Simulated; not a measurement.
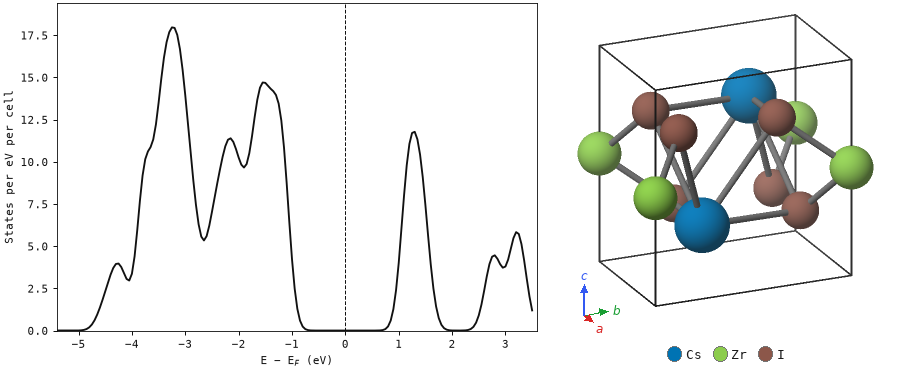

Density of states, beside the structure. Energies are counted from the Fermi level. The curve is built from the levels of the k mesh with Gaussians 0.3 eV wide, which also blur the band edges.

System: Cs₂ZrI₆, space group P-3m1 (No. 164), 9 atoms in the cell, K2ReF6-164 type type.

Level of theory: DFT, r2SCAN+rVV10, plane waves, PAW, no spin polarisation, 6×6×4 k mesh, Fermi-Dirac smearing of 0.03 eV.

Is there a gap at the Fermi level, and how wide?

There is a gap; over the k points computed it is 2.04 eV (direct among those points).

Where is the tallest peak of the filled states in the window?

Within the window shown, the tallest peak of the filled states lies 2.3 eV under the valence-band top, at about 18 states per eV and cell.

How wide is the upper valence band?

The upper group of valence states starts about 3.7 eV under the valence-band top (which lies at −1.0 eV on this axis), with a gap beneath it; it holds about 36 electrons a cell.

Spin-orbit coupling is left out, which matters for I.

Timing: the r2SCAN+rVV10 single point behind this (9 atoms in its input) took 37 s on 4 threads of Arm Neoverse V2. Launch command: `dft run input.yaml --threads 4 --pin off --max-ram 4608MiB --backend cpu --events-out ev --progress --plain --runs-dir out`. The host was shared, and the program was a development build.
